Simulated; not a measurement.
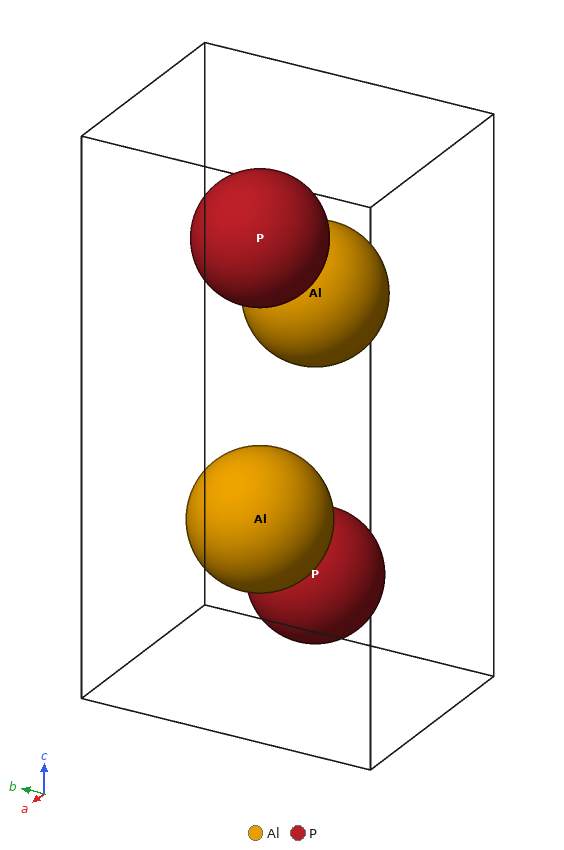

Structure drawing (spheres-only), viewed from a general direction. Atoms at the boundary of the simulation cell (the box) are drawn once for each face, edge or corner they touch.

This input was run:
```yaml
crystal:
  lattice:
    - [4.0487833084, 0.0, 0.0]
    - [-2.0243916542, 3.5063491995, 0.0]
    - [0.0, 0.0, 5.5300298755]
  atoms:
    - { symbol: Al, position: [0.3333333333, 0.6666666667, 0.25] }
    - { symbol: Al, position: [0.6666666667, 0.3333333333, 0.75] }
    - { symbol: P, position: [0.6666666667, 0.3333333333, 0.25] }
    - { symbol: P, position: [0.3333333333, 0.6666666667, 0.75] }
kpoints:
  mp_grid: { grid: [6, 6, 2] }
hamiltonian:
  xc: hse06
scf:
  occupations: { method: fermi_dirac, width: 0.02 }
  n_extra_bands: 5
output:
  forces: true
  stress: true
  eigenvalues: true
  write_density: true
  write_potential: true
  elf: true
  volumetric_format: npy
```
Run as:
```sh
dft run input.yaml --threads 4 --pin off --max-ram 3686MiB --backend cpu --events-out ev --progress --plain --runs-dir out
```

The numbers come from an electronic-structure code, DFT, HSE06, plane waves, PAW, using a basis cut at 420 eV, k-points on a 6×6×2 grid, Fermi-Dirac smearing of 0.02 eV, no spin polarisation.

Is it conducting or gapped at this level?

A semiconductor at this level, with a gap of 0.30 eV, indirect; the smallest direct gap is 0.97 eV.

Would the cell expand or shrink if it could?

The computed pressure is 0.1 GPa, close to zero. The stress isn't hydrostatic: its largest component is 1.1 GPa in size.

Provenance: a structure type filled with these elements by a generator (whether the compound takes this form wasn't checked). Earlier steps of the study, as a rule a relaxation of our own, may have changed the cell and positions, so they can lie some per cent off the listed ones. A calculation with the program used it as input.

The HSE06 single point behind this (4 atoms in its input) took 14 s of wall time on 4 threads of Arm Neoverse N1, with a peak memory of 0.93 GiB. The host was shared, and the program was a development build.
